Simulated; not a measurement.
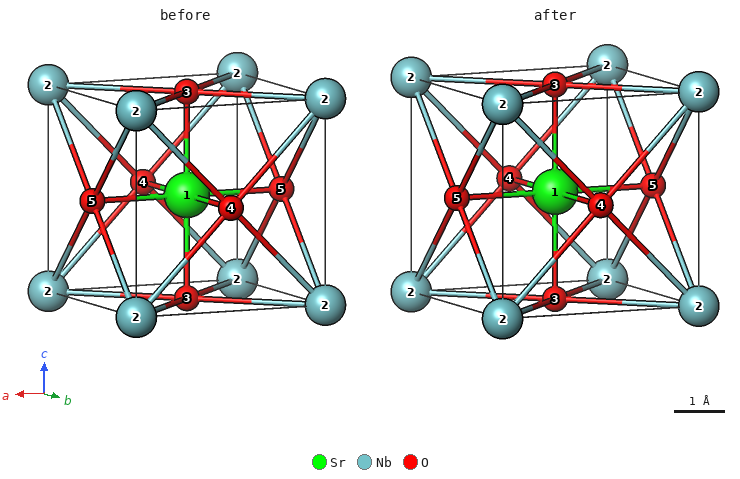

The structure of solid SrNbO3 (a generated structure, set up in Pm-3m) (coarse preliminary run) before (left) and after (right) a relaxation, at one scale.

A ball-and-stick model of the cell of the calculation, seen from a free direction.

Theory: DFT PBE, scalar-relativistic, plane waves, PAW. (plane-wave cutoff 420 eV; k-point mesh 4 × 4 × 4; occupations gaussian; smearing width 0.1 eV; collinear spin; cell and atoms relaxed; force threshold 0.04 eV/Å; at most 70 steps)

> Describe what moved and what it gained.

Over 2 accepted moves (4 points after the start) the energy falls by 54.2 meV per atom. All forces vanish by symmetry, so only the cell relaxes. Pressure: 10.64 GPa at the start and 0.22 GPa at the end. At 2 points the geometry stayed and the basis and grid were re-selected for the new cell (energy shift of 8.0 meV per atom at most each time). The atoms keep their places relative to the cell (all moves are under 0.005 Å). The volume changes by +11.8 %, with a = b = c 4.218 → 4.378 Å (+3.8 %). Among the contacts that change: Nb2–O3 2.983 → 3.095 Å, Sr1–O3 2.109 → 2.189 Å. The space group stays Pm-3m (No. 221).

Limits of the set-up: the k-point mesh is coarse for a cell with partly filled bands.

The PBE cell relaxation behind this (5 atoms in its input) took 25 s of wall time on one thread of Intel Xeon at 2.7 GHz, with a peak memory of 0.38 GiB. The command was `dft run input.yaml --threads 1 --pin off --max-ram 2560MiB --backend cpu --events-out ev --progress --plain --runs-dir out`. The host was shared with other jobs. The program was a development build.
